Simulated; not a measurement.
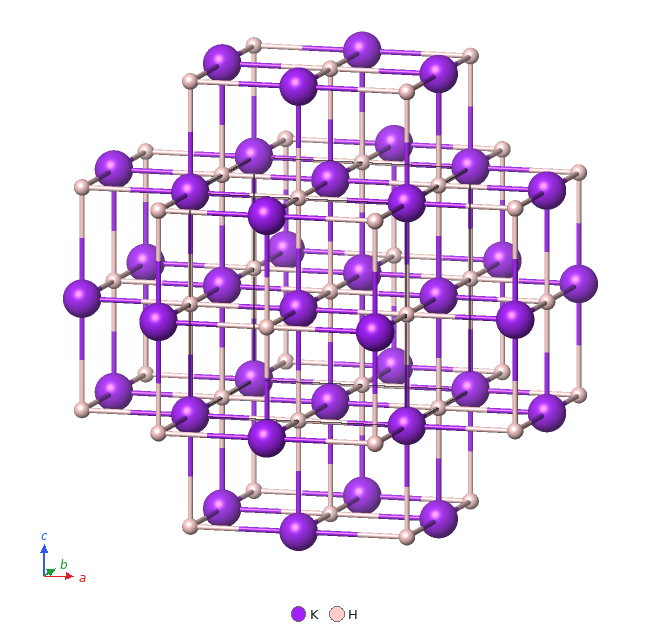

A ball-and-stick rendering, viewed slightly off an axis. One conventional unit cell is outlined, and atoms on its boundary appear in each equivalent place. Atoms just outside the outline that bond to atoms inside are added.

KH, rock salt (NaCl type), space group Fm-3m (No. 225), a = 5.692 Å, b = 5.692 Å, c = 5.692 Å, α = 90.00°, β = 90.00°, γ = 90.00°. Origin of the cell: a structure type filled with these elements by a generator (whether the compound takes this form wasn't checked). Earlier steps of the study may have refined or changed the cell and positions. The program was used for an electronic-structure calculation on it.

This one geometry was computed with an electronic-structure code (DFT, plane waves, PAW) at four levels of theory: PBE, PBEsol, r2SCAN and HSE06.

Q: How does the band gap change with the level of theory?

A: PBEsol: a gap of 3.25 eV, direct; PBE: a gap of 3.43 eV, direct; r2SCAN: a gap of 3.88 eV, direct; HSE06: a gap of 4.49 eV, direct.

Q: Collect the results in a table.

A:
| level | cutoff (eV) | k-mesh of the run's cell | gap (eV) | pressure (GPa) |
| --- | --- | --- | --- | --- |
| PBE | 420 | 8×8×8 | 3.43 | 0.0 |
| PBEsol | 420 | 8×8×8 | 3.25 | -0.6 |
| r2SCAN | 500 | 8×8×8 | 3.88 | -0.3 |
| HSE06 | 420 | 6×6×6 | 4.49 | -0.1 |

Gaps are taken on the k-mesh or band path of each run.

Wall time of the runs with 2 atoms in the input: PBEsol single point, 5.8 s; PBE single point, 6.1 s; r2SCAN single point, 8.5 s; HSE06 single point, 1.9 min. They ran on one thread of Arm Neoverse V2. Launch command: `dft run input.yaml --threads 1 --pin off --max-ram 2048MiB --backend cpu --events-out ev --progress --plain --runs-dir out`. Each time covers all that its run computed. The hosts were shared with other jobs. The program was a development build.
